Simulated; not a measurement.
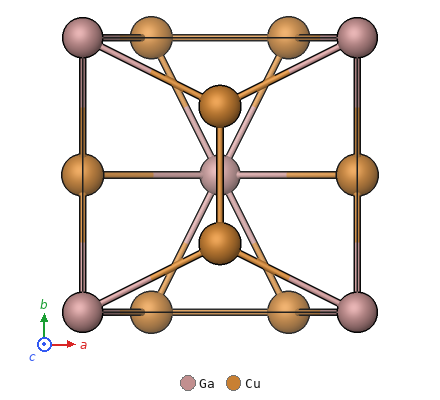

The structure, seen along [001]; the drawing may span several cells.

Structure (in its standard cell), the end point of a relaxation with DFT PBE, scalar-relativistic, plane waves, PAW; the starting structure was generated, so it need not be a known form of this composition:

```yaml
crystal:
  lattice:
    - [4.69117, 0.00000, 0.00000]
    - [0.00000, 4.69117, 0.00000]
    - [0.00000, 0.00000, 4.69117]
  atoms:
    - { symbol: Ga, position: [0.00000, 0.00000, 0.00000] }
    - { symbol: Ga, position: [0.50000, 0.50000, 0.50000] }
    - { symbol: Cu, position: [0.00000, 0.50000, 0.25000] }
    - { symbol: Cu, position: [0.00000, 0.50000, 0.75000] }
    - { symbol: Cu, position: [0.25000, 0.00000, 0.50000] }
    - { symbol: Cu, position: [0.75000, 0.00000, 0.50000] }
    - { symbol: Cu, position: [0.50000, 0.75000, 0.00000] }
    - { symbol: Cu, position: [0.50000, 0.25000, 0.00000] }
```

What does the kinematic electron diffraction pattern along [001] look like at 200 kV (B = 0.8 Å²)?

The spots form a square net with both shortest vectors at d = 4.69 Å, 90.0° apart. They are 0 1 0 (itself extinct) and -1 0 0 (itself extinct). The pattern has symmetry 4mm. A screw axis and a glide plane both extinguish reflections such as 0 1 0, 1 0 0, 0 3 0; reflections such as 2 -2 0, 2 2 0 are allowed by the space group alone, but for these atoms absent or too weak to see.

Strongest reflections with d > 1.44 Å, one of each family (|F|² from tabulated Gaussian fits of the electron scattering factors, times a small damping for the curvature of the Ewald sphere):

| hkl | d (Å) | I (strongest = 100) |
| --- | --- | --- |
| 2 0 0 | 2.346 | 100 |
| 2 1 0 | 2.098 | 76 |
| 1 1 0 | 3.317 | 1 |

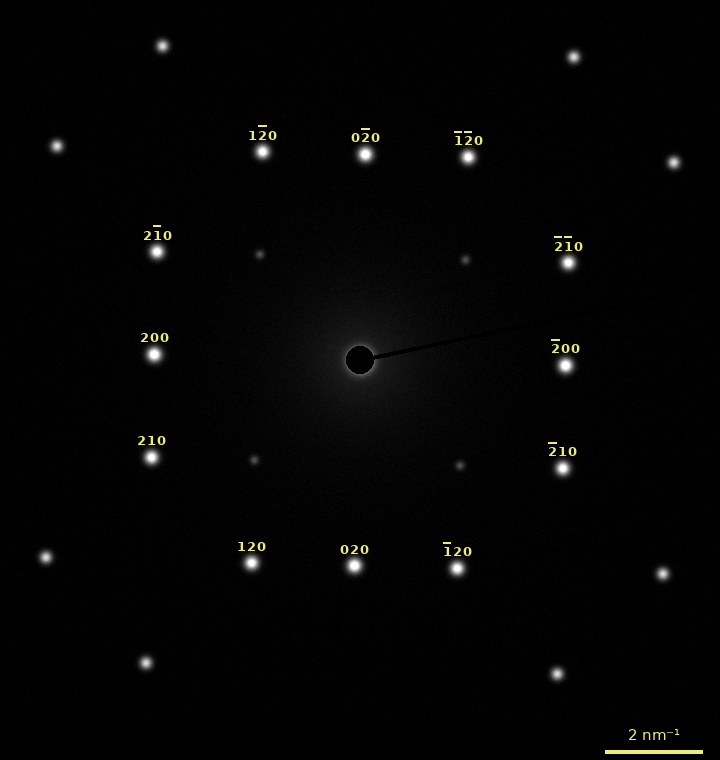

Calculated pattern, seen from the source side with [001] pointing towards the source.

Timing: the PBE cell relaxation behind this (8 atoms in its input) took 2.1 min on one thread of Intel Xeon at 2.5 GHz (Skylake/Cascade Lake), with a peak memory of 0.56 GiB. Launch command: `dft run input.yaml --threads 1 --pin off --max-ram 2560MiB --backend cpu --events-out ev --progress --plain --runs-dir out`. The host was shared, so the time is rough. The program was a development build.
